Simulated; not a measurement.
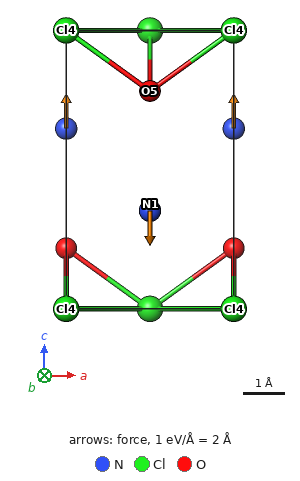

Starting geometry of crystalline NClO (built on the LiBeP-129 type type) with the computed forces as orange arrows. A ball-and-stick model of the cell of the calculation, seen along the b axis.

Method: DFT, PBEsol, plane waves, PAW.

The input:
```yaml
crystal:
  lattice:
    - [4.0995451, 0.0, 0.0]
    - [0.0, 4.0995451, 0.0]
    - [0.0, 0.0, 6.81148682]
  atoms:
    - { symbol: "N", position: [0.5, 0.0, 0.35251479] }
    - { symbol: "N", position: [0.0, 0.5, 0.64748521] }
    - { symbol: Cl, position: [0.5, 0.5, 0.0] }
    - { symbol: Cl, position: [0.0, 0.0, 0.0] }
    - { symbol: O, position: [0.5, 0.0, 0.78249339] }
    - { symbol: O, position: [0.0, 0.5, 0.21750661] }
kpoints:
  mp_grid: { grid: [6, 6, 4] }
hamiltonian:
  xc: pbesol
scf:
  occupations: { method: fermi_dirac, width: 0.03 }
relax:
  f_tol: 0.01
  cell: {}
  max_steps: 120
output:
  write_density: true
  write_potential: true
  elf: true
  volumetric_format: npy
```

Command:
```bash
dft run input.yaml --threads 2 --pin off --max-ram 2211MiB --backend cpu --events-out ev --progress --plain --runs-dir out
```

**What follows when this structure is relaxed?**

It isn't relaxed: the largest force vector, on N atoms, is 0.43 eV/Å. The final displacements follow the starting forces only in part (cosine between the two patterns 0.47). The largest moves relative to the cell, 1.29 Å, are those of O5 and O6. O6 goes along +c. By element the largest moves are O 1.29 Å, N 0.62 Å. Cl stays in place. The drawn cell changes as follows: a = b 4.100 → 4.968 Å (+21.2 %), c 6.811 → 4.160 Å (−38.9 %); the volume changes by −10.3 %. Near-neighbour distances that change, for instance: N1–O5 2.929 → 1.112 Å, Cl3–O5 2.529 → 3.317 Å, Cl3–Cl4 2.899 → 3.513 Å, N1–Cl3 3.157 → 2.625 Å. New near contacts form: N1–O5 (2.93 → 1.11 Å), N2–O6 (2.93 → 1.11 Å). The space group stays P4/nmm (No. 129). The energy falls by 3664 meV per atom in 39 accepted moves (45 points after the start). The largest force component goes from 0.43 to 0.00085 eV/Å. The pressure goes from −11.20 to −0.01 GPa. The line search rejected the trial step at point 32 of the run, counted from 0. The SCF was repeated 5 times at an unchanged geometry on a basis and grid sized afresh for the cell, which shifted the energy by 37.0 meV per atom at most.

Cost: the PBEsol relaxation behind this (6 atoms in its input) needed 96 s on 2 threads of Intel Xeon 6975P-C (Granite Rapids), with a peak memory of 0.47 GiB. The host was shared, so the time is rough. The program was a development build.
